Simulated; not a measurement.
System: rocksalt NaI, space group Fm-3m (No. 225), 2 atoms in the primitive cell, relaxed with r2SCAN; unstrained, cubic a = 6.459 Å. The cell is strained along z with the other two lengths held; symmetry fixes the atoms. Points keep the names of the unstrained cell; those that the strain makes unlike carry their directions on the cubic axes x, y, z. PBE, built-in PAW set, no spin polarisation, no spin-orbit coupling, 8×8×8 k mesh, 420 eV cutoff, Fermi-Dirac smearing of 0.02 eV.

At 0 % the lowest conduction levels at the points plotted lie 3.66 eV (Γ), 4.51 eV (X [100]/[010]) and 4.51 eV (X [001]) above the valence top at Γ.

### How does each level move from −3.16 % to +4.11 %?

Γ falls by 0.21 eV, X [100]/[010] falls by 0.10 eV and X [001] stays within 0.02 eV. Unstrained, the X points are equivalent. At +4.11 % the lowest conduction level is 4.44 eV at X [100]/[010] and 4.48 eV at X [001] above the valence top, a splitting of 0.04 eV, or 11 meV for each 1 % of strain on average. The lowest is the one at Γ, over the whole range, so among these points the gap stays direct.

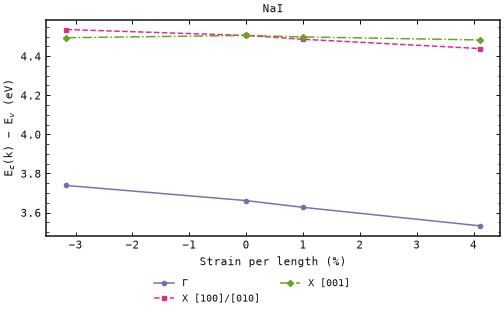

Lowest conduction level at each named k point, counted from the valence-band top at Γ.

| strain | Γ (eV) | X [100]/[010] (eV) | X [001] (eV) |
| --- | --- | --- | --- |
| −3.16 % | 3.74 | 4.54 | 4.49 |
| 0 % | 3.66 | 4.51 | 4.51 |
| +1 % | 3.63 | 4.49 | 4.50 |
| +4.11 % | 3.53 | 4.44 | 4.48 |

The strain splits the threefold valence top at Γ, and levels count from its highest part. Spin-orbit coupling is left out, which matters for I. LDA, GGA and most meta-GGA functionals understate gaps.

Run times: 4 timed runs behind this (PBE single point; inputs of 2 atoms) took 0.78 to 4.8 s of wall time each, on 2 to 4 threads of AMD EPYC (Zen 3), where recorded. Some hosts were shared with other jobs. The program was a development build.
